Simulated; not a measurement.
The compound is GaSb (space group P6_3mc, No. 186), taken as the input geometry of an electronic-structure calculation (not necessarily at equilibrium); the starting structure was generated, so it need not be a known form of this composition.

```
Ga Sb
1.0
     4.32364    0.00000    0.00000
    -2.16182    3.74438    0.00000
     0.00000    0.00000    7.11996
Ga Sb
2 2
Direct
  0.33333 0.66667 0.00045
  0.66667 0.33333 0.50045
  0.33333 0.66667 0.37455
  0.66667 0.33333 0.87455
```

Describe the stacking along c, naming the columns A, B, C as they first turn up.

Ga(A) – Sb(A) – Ga(B) – Sb(B) (four layers in 7.12 Å).

Sb layers alone: AB, the hexagonal close-packed type.

Ga: two tetrahedral sites (per hexagonal cell).

Polytype symbol 2H, the symbol of a tetrahedral polytype (number of double layers in the repeat and lattice).

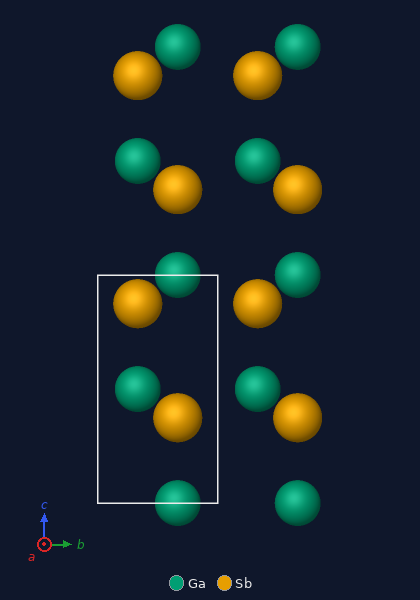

The picture looks along a close-packed row of the hexagonal mesh; c points upwards. Every atom sits on one of the three columns of the mesh; call them A, B, C in the order in which they first turn up. The sequence starts with the first layer at or above the cell's origin.

Timing: the HSE06 single point behind this (4 atoms in its input) took 29 s (wall time) on 4 threads (processor not recorded). The command was `dft run input.yaml --threads 4 --pin off --max-ram 3686MiB --backend cpu --events-out ev --progress --plain --runs-dir out`. The program was a development build.
